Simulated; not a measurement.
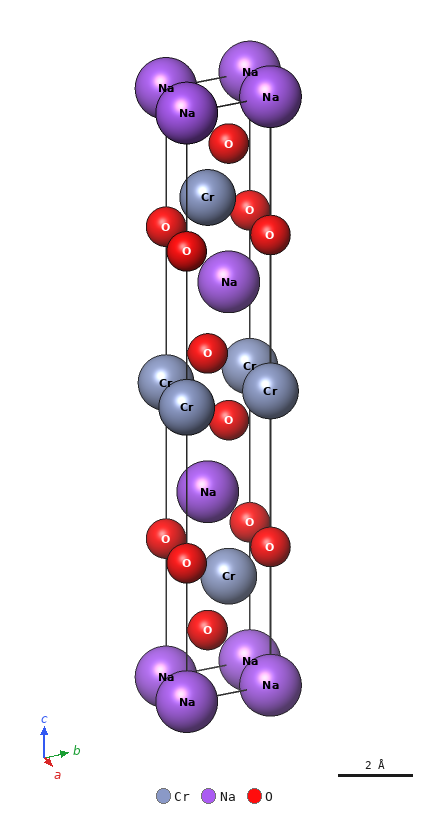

Spheres-only drawing of the structure, looking slightly off an axis. One conventional unit cell is framed, with atoms on its boundary repeated. Cell: a = 2.99 Å, b = 2.99 Å, c = 16.34 Å, α = 90.00°, β = 90.00°, γ = 120.00°.

The structure is a generated cell, made by putting these elements into a known structure type (the compound may or may not exist in this form); no relaxation was done. The program was used for an electronic-structure calculation on it.

**Notes on the structure:**

The formula is NaCrO₂. Space group R-3m (No. 166), lattice rhombohedral (trigonal R). This arrangement goes by the name α-NaFeO₂ type. The cell holds 12 atoms (3 Na, 3 Cr, 6 O), Z = 3. Cr is coordinated by six O in an octahedral arrangement at about 2.1 Å. The Na atoms are each bonded to six O in a distorted octahedral arrangement at about 2.4 Å. Around each O lie three Cr and three Na in a distorted octahedral arrangement (about 2.1 Å to Cr, 2.4 Å to Na). Some metal-metal contacts may not be counted.

All computed values are from the program, DFT, PAW plane waves, r2SCAN+U. Settings: a kinetic-energy cutoff of 500 eV, k-points about 0.36 Å⁻¹ apart, Fermi-Dirac smearing of 0.1 eV, U_eff = 4.92 eV on Cr d, inter-site V terms, collinear spins.

**Which atoms carry magnetic moments in this run, and how do they order?**

The state reached is antiferromagnetic. Sizes: Cr 2.5 μB; net moment 0.0 μB in the run's cell of 8 atoms.

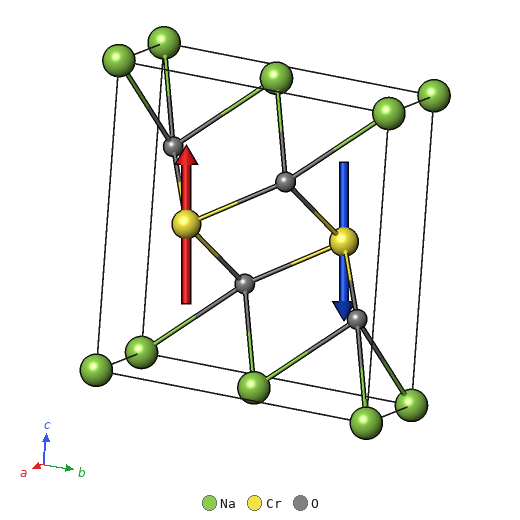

Site moments above 0.25 μB as arrows, small induced ones on non-metal atoms left out (red along the largest or up, blue against, purple across). The run's cell of 8 atoms is drawn in a reduced setting, so axes and origin can differ from the first picture.

**What is the electronic character?**

An insulator at this level, with a gap of 4.68 eV on the k-mesh.

**What charge does Bader's analysis assign to each element?**

Na +0.86 e; Cr +1.85 e; O -1.36 e.

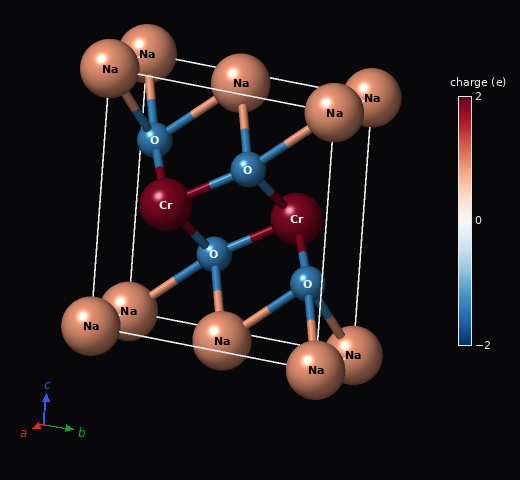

The atoms coloured by those charges. The run's cell of 8 atoms is drawn in a reduced setting, so axes and origin can differ from the first picture.

**Is the structure relaxed at this level of theory?**

No. The largest force is 0.79 eV/Å, on O. The pressure is -5.3 GPa, so the cell would contract. The stress isn't hydrostatic: its largest component is 9.6 GPa in size.

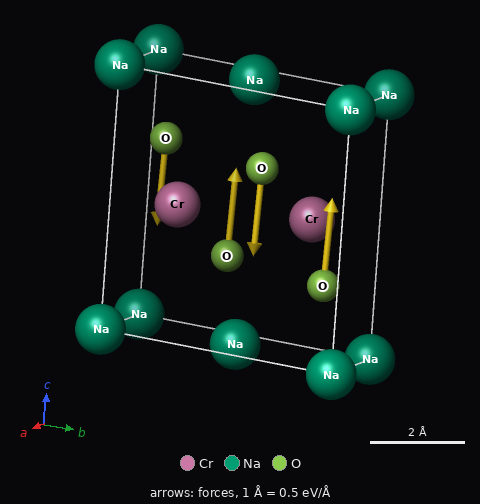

The forces as arrows. The run's cell of 8 atoms is drawn in a reduced setting, so axes and origin can differ from the first picture.

The run behind this (8 atoms in its input) took 1.8 min of wall time on one thread (processor not recorded). The program was a development build.
